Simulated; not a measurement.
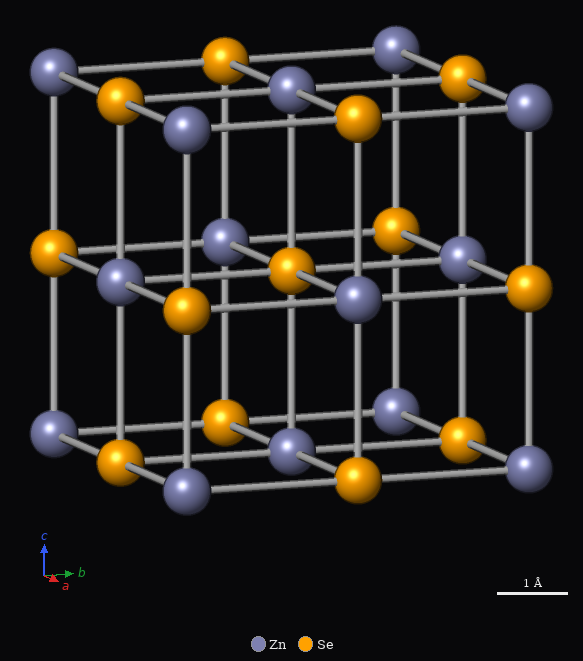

Lattice vibrations of a crystal of ZnSe (a generated structure) at a fixed volume, at the zone centre. Style: ball-and-stick. Shown: the conventional cell (4 times the calculation's cell), slightly off an axis. Lengths and directions refer to the drawn axes.

Theory: DFT PBEsol, scalar-relativistic, plane waves, PAW.

Input file:
```yaml
crystal:
  lattice:
    - [0.0, 2.6539, 2.6539]
    - [2.6539, 0.0, 2.6539]
    - [2.6539, 2.6539, 0.0]
  atoms:
    - { symbol: Zn, position: [0.0, 0.0, 0.0] }
    - { symbol: Se, position: [0.5, 0.5, 0.5] }
basis:
  ecutwfc: 420
kpoints:
  mp_grid: { grid: [14, 14, 14] }
hamiltonian:
  xc: pbesol
scf:
  occupations: { method: fermi_dirac, width: 0.15 }
output:
  eigenvalues: true
phonons:
  method: dfpt
  eigenvectors: true
```

Run as
```bash
dft run input.yaml --threads 1 --pin off --max-ram 1228MiB --backend cpu --events-out ev --progress --plain --runs-dir out
```

The frequencies depend somewhat on the k-mesh and the smearing.

> Which optical modes does it have, at what frequencies, and is it stable there?

The calculation's cell holds 2 atoms, so there are 3 optical modes, in 1 level. The optical modes span T₁u. No level is unstable.

| level | symmetry | frequency (cm⁻¹) | activity |
| --- | --- | --- | --- |
| 1 | T₁u | 71 | infrared-active |

In this calculation the crystal has no gap, so free carriers would screen its infrared response.

The displacement patterns (one member of each degenerate set):

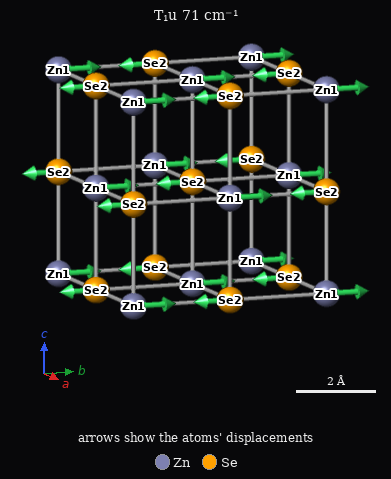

Timing: the PBEsol phonon run behind this took 92 s (wall time) on one thread of Arm Neoverse N1, with a peak memory of 0.77 GiB. The host was shared, and the program was a development build.
